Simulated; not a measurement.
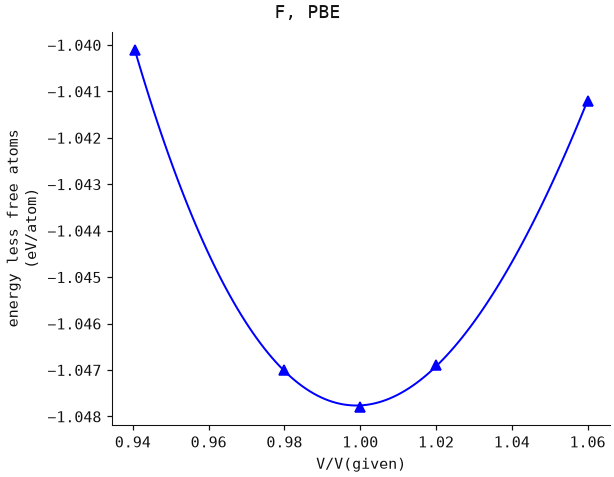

Plotted: energy less free atoms against V/V(given) for F, space group Pm-3m (No. 221).

Starting cell:
```cif
data_structure
_symmetry_space_group_name_H-M 'P 1'
_symmetry_Int_Tables_number 1
_cell_length_a 2.1941
_cell_length_b 2.1941
_cell_length_c 2.1941
_cell_angle_alpha 90.000
_cell_angle_beta 90.000
_cell_angle_gamma 90.000
_cell_volume 10.56
loop_
_atom_site_label
_atom_site_type_symbol
_atom_site_fract_x
_atom_site_fract_y
_atom_site_fract_z
_atom_site_occupancy
F1 F 0.00000 0.00000 0.00000 1
```

Calculation: periodic Kohn-Sham DFT of a crystal at fixed atoms, scaled to the stated factor times the given cell; pressure positive in compression, energy less spherical unpolarised free atoms. Level: PBE.

method all-electron LAPW; relativity scalar; k mesh 15×15×15; occupations Fermi–Dirac; smearing width 0.08 eV; basis error target 0.25 (meV/atom); nucleus Gaussian.

V(given) is 10.56 Å³/atom.

From this curve and the settings, what does the calculation give for the pressure at the same points?

The pressure falls from 4.288 GPa at V/V(given) 0.941 to −3.064 GPa at 1.060, and changes sign near 0.999.

```tsv
V/V(given)	pressure (GPa)
0.941	4.288
0.980	1.208
1.000	-0.077
1.020	-1.207
1.060	-3.064
```

Run times: 5 timed runs behind this took 3.7 to 5.2 s of wall time each (median 4 s), on one thread (processor not recorded). The program was a development build.
